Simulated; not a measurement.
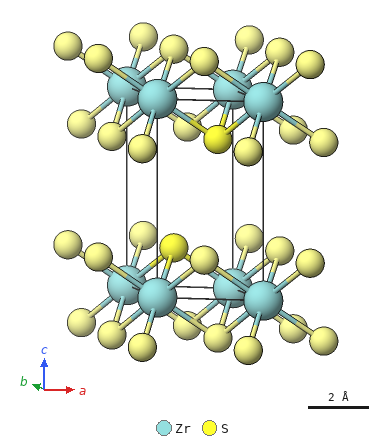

The image is a ball-and-stick drawing of a crystal, viewed slightly off an axis. The unit cell is outlined; an atom on or near a face, edge or corner is repeated at each equivalent position. The bonded neighbours beyond the faces are included, in fainter colours.

Cell: a = 3.69 Å, b = 3.69 Å, c = 6.76 Å, α = 90.00°, β = 90.00°, γ = 120.00°.

Question: What is the formula unit?

Answer: ZrS2. The cell holds 1 Zr, 2 S, counting shared atoms by their share.

Question: Give the coordination environment of Zr.

Answer: Six S in an octahedral arrangement at about 2.5 to 2.6 Å. Some metal-metal contacts may not be counted.

Question: Describe the connectivity.

Answer: The contacts within bonding distance build ZrS2 layers parallel to (001).

Question: What is the undistorted parent?

Answer: It is a distorted form of a primitive hexagonal structure, space group P-3m1 (No. 164) within 0.25 Å: cadmium iodide (CdI₂, 1T) type.

Origin of the cell: a structure type known for this compound. The cell was then strained or its atoms displaced on purpose. It went into a calculation with the program.

A run of the PBE single point behind this (3 atoms in its input) took 21 s (wall time) on 2 threads of Arm Neoverse V2, with a peak memory of 0.65 GiB. The command was `dft run input.yaml --threads 2 --pin off --max-ram 2662MiB --backend cpu --events-out ev --progress --plain --runs-dir out`. The host was shared, so the time is rough. The program was a development build.
